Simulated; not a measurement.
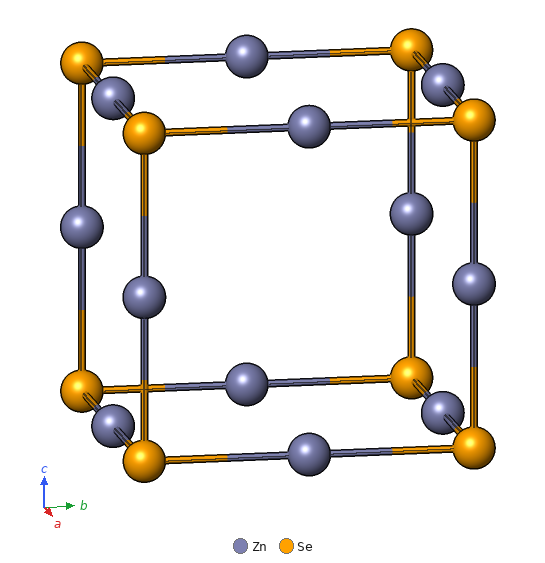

View slightly off an axis, drawn as a ball-and-stick model. The wireframe shows the conventional unit cell. Cell: a = 5.42 Å, b = 5.42 Å, c = 5.42 Å, α = 90.00°, β = 90.00°, γ = 90.00°.

The model was built from a random cell made by a generator, so it need not be a real form of the compound. Earlier steps of the study, as a rule a relaxation of our own, may have changed the cell and positions, so they can lie some per cent off the listed ones. An electronic-structure calculation with the program was run on it.

What structure is drawn here?

Answer. Chemical formula Zn3Se. The symmetry is that of Pm-3m (No. 221), on a primitive cubic lattice. This arrangement goes by the name ReO₃ type. With Z = 1, the cell contains 3 Zn, 1 Se. Zn is coordinated by two Se in a linear arrangement at about 2.7 Å. Se bonds to six Zn in an octahedral arrangement at about 2.7 Å. The bonds build a three-dimensional framework.

The calculation used an electronic-structure code, DFT PBE, scalar-relativistic, plane waves, PAW, with E_cut = 420 eV, an 8×8×8 grid in reciprocal space, Gaussian smearing of 0.1 eV, no spin polarisation.

Is the electronic structure metallic or gapped?

Answer. No gap: in this calculation bands cross the Fermi level.

State the Bader charges by element.

Answer. Zn +0.20 e; Se -0.61 e.

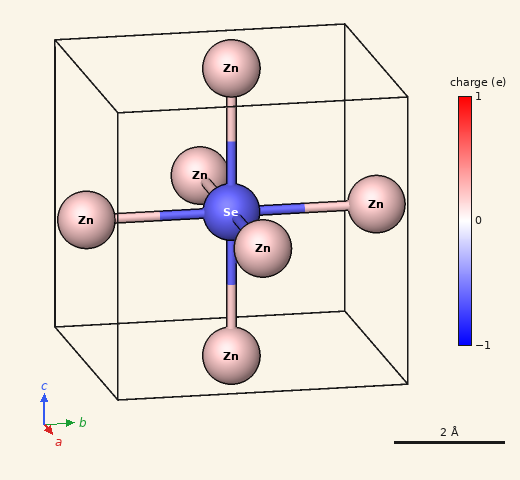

The atoms coloured by those charges. The run's cell of 4 atoms is drawn, so axes and origin can differ from the first picture.

Can this geometry be taken as optimised?

Answer. Yes. All forces vanish to within 0.01 eV/Å. The pressure is 0.0 GPa, close to zero.

Time and hardware: the PBE single point behind this (4 atoms in its input) needed 67 s on one thread of Arm Neoverse V2, with a peak memory of 0.55 GiB. The command was `dft run input.yaml --threads 1 --pin off --max-ram 2560MiB --backend cpu --events-out ev --progress --plain --runs-dir out`. The host was shared with other jobs. The program was a development build.
